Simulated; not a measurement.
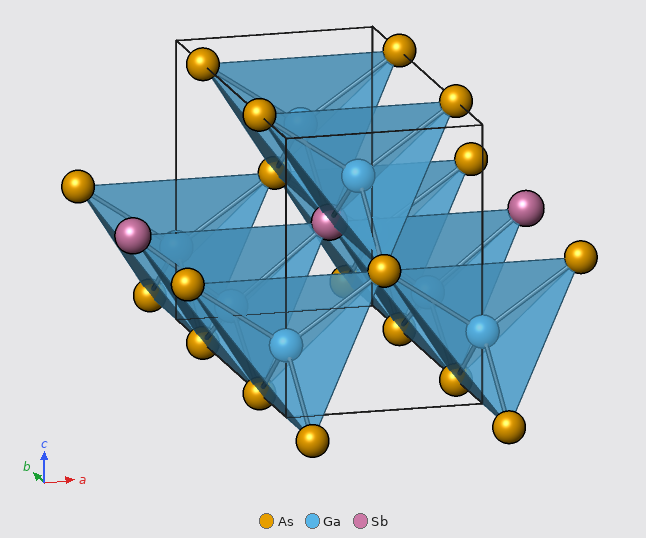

Drawn in the polyhedral manner and seen from a general direction. The outline marks the conventional unit cell. Some neighbours outside the box are added.

Ga₄SbAs₃, space group Pmm2 (No. 25), a = 4.09 Å, b = 8.19 Å, c = 5.77 Å, α = 90.00°, β = 90.00°, γ = 90.00°.

Method used: difference of finished runs, DFT, r2SCAN, plane waves, PAW. It ran with 500 eV cutoff.

What is the electronic character?

Answer. A semiconductor at this level, with a gap of 0.48 eV.

The cell started as a structure type filled with these elements by a generator (whether the compound takes this form wasn't checked). Earlier steps of the study, as a rule a relaxation of our own, may have changed the cell and positions, so they can lie some per cent off the listed ones. It was run through an electronic-structure code as a DFT input.
